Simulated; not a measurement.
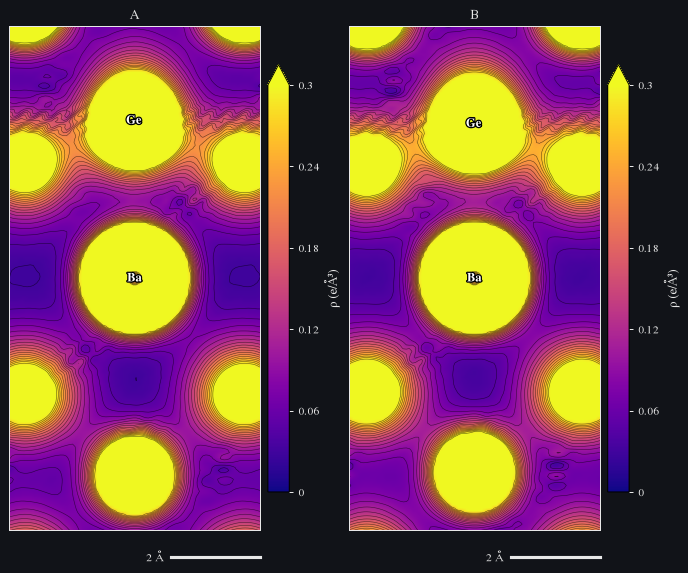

BaGe2. The valence electron density of two cells that differ in size, on the (110) plane of each (indices in the axes of the calculation cell), at one length scale and on one colour scale; one has 28.7 and the other 30.4 Å³ an atom.

Method: DFT PBE, scalar-relativistic, plane waves, PAW.

The density is the valence pseudo-density of a PAW calculation; it isn't the true density close to the nuclei.

Question: Which is the denser cell? Describe the effect of the change.

Answer: Panel B is the smaller cell, by 6 % in volume. From the larger cell to the smaller, Ba–Ge goes from 3.52 to 3.45 Å, and the density at its midpoint from 0.1 to 0.11 e/Å³; the pressure goes from −2.0 to 0.0 GPa.

Time and hardware: of two timed runs behind this, the shorter needed 70 s of wall time and the longer 2.6 min, on 1 to 3 threads of Intel Xeon Platinum 8488C (Sapphire Rapids). Shared hosts; development build.
